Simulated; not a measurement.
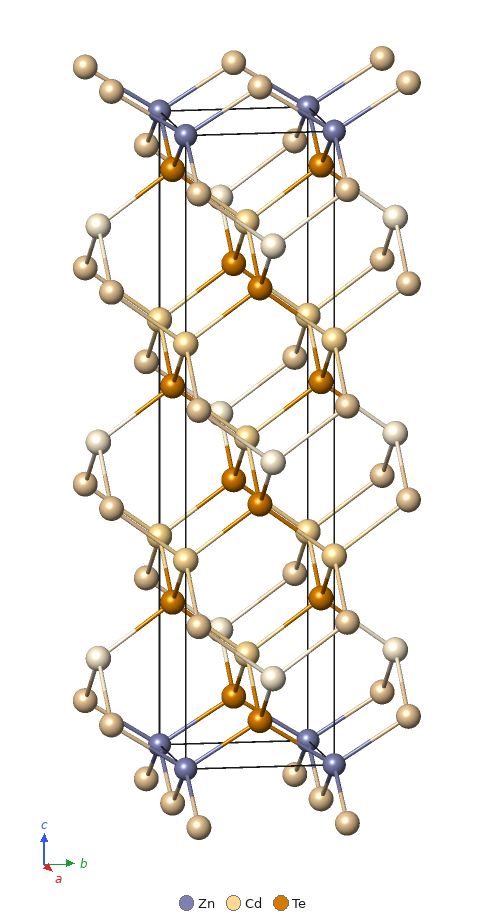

Shown here is a ball-and-stick view of the crystal, taken slightly off an axis. Lines trace the edges of the conventional unit cell. Bonded atoms from the next cells complete the picture, in fainter colours.

ZnCd$_{5}$Te$_{6}$, space group P-4m2 (No. 115), a = 4.622 Å, b = 4.622 Å, c = 19.690 Å, α = 90.00°, β = 90.00°, γ = 90.00°. Provenance: a structure type filled with these elements by a generator (whether the compound takes this form wasn't checked). Earlier steps of the study, as a rule a relaxation of our own, may have changed the cell and positions, so they can lie some per cent off the listed ones. It went into a calculation with the program.

This one geometry was computed with an electronic-structure code (DFT, plane waves, PAW) at three levels of theory: r2SCAN, PBEsol and PBE.

Question: Which level gives the highest pressure at this volume, and what does that say about its equilibrium volume?

Answer: Highest: PBE (0.0 GPa), which points to the largest equilibrium volume. Lowest, with the smallest volume: PBEsol (-2.2 GPa). Levels within 0.5 GPa of each other can't be told apart.

Question: How does the band gap change with the level of theory?

Answer: PBEsol: a gap of 0.51 eV, direct; PBE: a gap of 0.62 eV, direct; r2SCAN: a gap of 1.11 eV, direct.

Question: Collect the results in a table.

Answer:
| level | cutoff (eV) | k-mesh of the run's cell | gap (eV) | pressure (GPa) |
| --- | --- | --- | --- | --- |
| r2SCAN | 500 | 6×6×2 | 1.11 | -1.1 |
| PBEsol | 420 | 6×6×2 | 0.51 | -2.2 |
| PBE | 420 | 6×6×2 | 0.62 | 0.0 |

Gaps are taken on the k-mesh, the band path or extra points of each run.

Wall-clock times with 12 atoms in the input: PBE single point, 5 min; PBEsol single point, 5.1 min; r2SCAN single point, 7.8 min. They ran on one thread of Intel Xeon 6975P-C (Granite Rapids). Launch command: `dft run input.yaml --threads 1 --pin off --max-ram 2560MiB --backend cpu --events-out ev --progress --plain --runs-dir out`. Each time covers all that its run computed. The hosts were shared with other jobs. The program was a development build.
